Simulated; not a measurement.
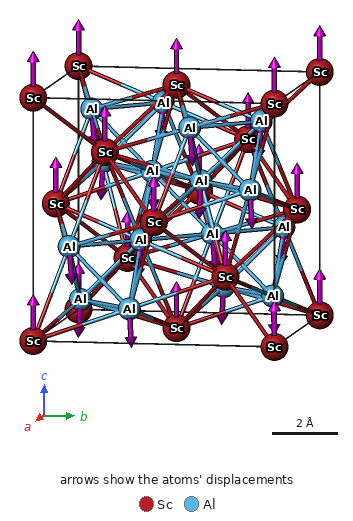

One vibrational mode of crystalline ScAl2 (a generated structure) at the zone centre. The purple arrows give the relative displacements of the atoms. A ball-and-stick model of the conventional cell (4 times the calculation's cell), seen slightly off an axis. Lengths and directions refer to the drawn axes.

Method: DFT PBE, scalar-relativistic, plane waves, PAW. Set-up: plane-wave cutoff 420 eV; k-point mesh 8 × 8 × 8; occupations fermi dirac; smearing width 0.15 eV; no spin polarisation.

The frequencies depend somewhat on the k-mesh and the smearing.

### What mode is this, and where does it lie in the spectrum?

This is the T₁u mode (triply degenerate; one member of the set is drawn) at 5.94 THz, optical level 3 of 6, counted from below, infrared-active by symmetry. The kinetic energy is shared as Sc 54 %, Al 46 %. In this calculation the crystal has no gap, so free carriers would screen its infrared response.

Timing: the PBE phonon run behind this took 3.7 min of wall time on one thread of Intel Xeon 6975P-C (Granite Rapids), with a peak memory of 1.5 GiB. The host was shared with other jobs. The program was a development build.
